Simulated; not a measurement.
System GaN (space group P6_3mc, No. 186); source of the atomic positions: the end point of a relaxation with the program, DFT, PBEsol, plane waves, PAW; the starting structure was generated, so it need not be a known form of this composition.

```yaml
crystal:
  lattice:
    - [3.18269, 0.00000, 0.00000]
    - [-1.59135, 2.75629, 0.00000]
    - [0.00000, 0.00000, 5.18490]
  atoms:
    - { symbol: Ga, position: [0.66667, 0.33333, 0.69195] }
    - { symbol: Ga, position: [0.33333, 0.66667, 0.19195] }
    - { symbol: N, position: [0.33333, 0.66667, 0.81533] }
    - { symbol: N, position: [0.66667, 0.33333, 0.31533] }
```

Describe the stacking along c, with columns A (0, 0), B (1/3, 2/3), C (2/3, 1/3) of the hexagonal mesh.

Ga(B) – N(C) – Ga(C) – N(B) (four layers in 5.18 Å).

N layers alone: CB, the hexagonal close-packed type.

Ga: two tetrahedral sites, counted in one hexagonal cell.

Polytype symbol 2H, the symbol of a tetrahedral polytype (number of double layers in the repeat and lattice).

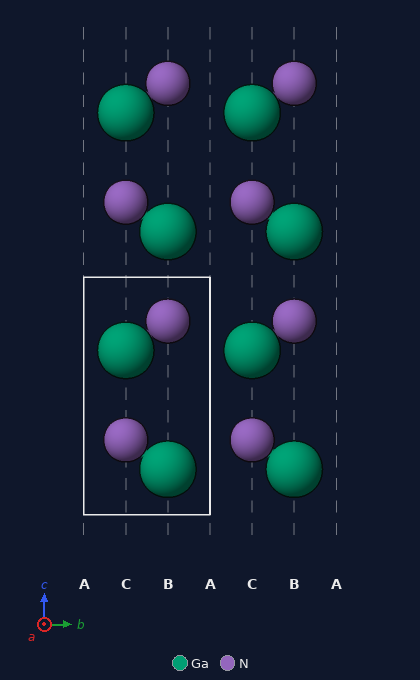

The picture looks along a close-packed row of the hexagonal mesh; c points upwards. The dashed lines mark the three columns A (0, 0), B (1/3, 2/3) and C (2/3, 1/3). The sequence starts with the first layer at or above the cell's origin.

Timing: the PBEsol relaxation behind this (16 atoms in its input) took 3.3 min on one NVIDIA H100 GPU, with 2 threads of AMD EPYC 7R13 (Zen 3). The host was shared, so the time is rough. The program was a development build.
